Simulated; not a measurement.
# PbSe: what the fields show

```
CELL_PARAMETERS angstrom
6.44340 0.00000 0.00000
0.00000 0.00000 -6.44340
0.00000 6.44340 0.00000
ATOMIC_POSITIONS crystal
Pb 0.50000 0.50000 0.00000
Pb 0.00000 0.50000 0.50000
Pb 0.00000 0.00000 0.00000
Pb 0.50000 0.00000 0.50000
Se 0.25000 0.75000 0.25000
Se 0.75000 0.75000 0.75000
Se 0.75000 0.25000 0.25000
Se 0.25000 0.25000 0.75000
```

Space group F-43m; a generated structure, not necessarily the stable one; changed on purpose from its base cell (volume × 0.888 of the coarse rest volume); computed pressure about 6 GPa in this cell.

All numbers below come from DFT LDA, scalar-relativistic, plane waves, PAW.

Core electrons are frozen (PAW), and the valence fields are smoothed inside the atomic spheres.

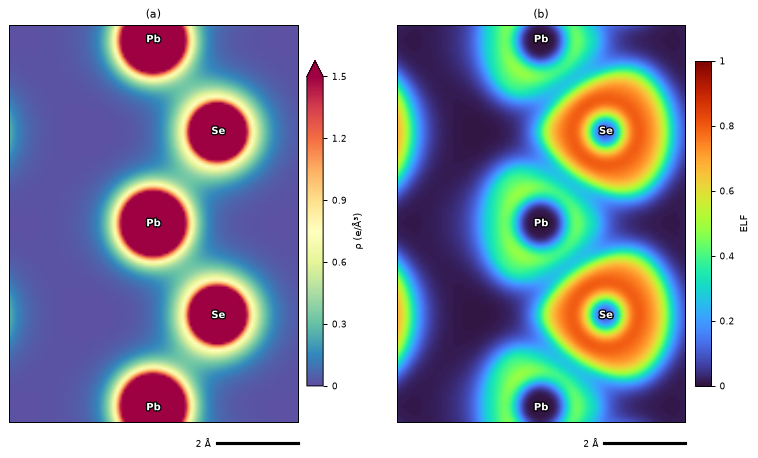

Figure 1. (a) valence electron density; (b) electron localisation function on the (101) plane of the conventional cell.

**What do the fields say about this system?**

- The section cuts through Pb and Se sites.
- Pb–Se (2.79 Å): ρ at the midpoint is about 0.33 e/Å³; the ELF is about 0.35 at the midpoint.
- Between the atoms the lowest density in this plane is 0.007 e/Å³.

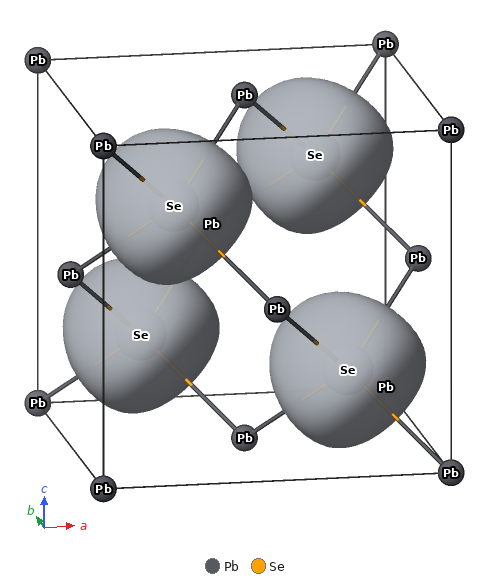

Figure 2. Isosurface of the ELF at 0.55 (grey), seen slightly off an axis. Core shells and regions of very low density are left out. Sticks mark near contacts.

**Where are the electrons localised?**

The ELF exceeds this value in four regions wrapped around Se (the valence shell of each), counted in one cell of 8 atoms. Regions shared between cells count once.

**Does the calculation make it a metal, or give it a gap?**

It has no gap at the Fermi level at this level of theory.

Time and hardware: the LDA single point behind this (2 atoms in its input) took 14 s of wall time on one thread of Arm Neoverse N1, with a peak memory of 0.41 GiB. The command was `dft run input.yaml --threads 1 --pin off --max-ram 1228MiB --backend cpu --events-out ev --progress --plain --runs-dir out`. The host was shared, so the time is rough. The program was a development build.
